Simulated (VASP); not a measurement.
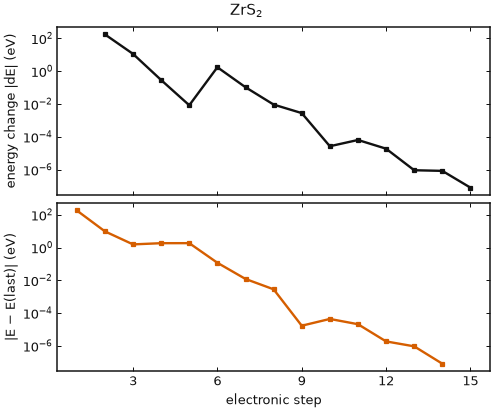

Convergence history. Electronic steps of a calculation: energy change |dE|, distance of the free energy from its last value. ZrS2 (P1, 3 atoms in the cell); DFT, PBEsol, plane waves, PAW in VASP; cutoff 520 eV, 6×6×4 k-mesh, Fermi–Dirac smearing of 0.02 eV.

The run converged; it took 15 steps. The energy change falls unevenly and jumps up by a factor of two or more twice on the way down, most sharply at step 6 (by a factor of about 200). The jump at step 6 comes where the charge density, held fixed for the first 5 steps, starts to be updated. The energy change starts near 200 and ends near 8 × 10⁻⁸ eV.

Time and hardware: the PBEsol single point behind this (3 atoms in its input) took 37 s (wall time) on one MPI rank of Intel Xeon 6975P-C. Command: `mpirun -np 1 vasp_std`. The host was shared with other jobs, which can slow a run.
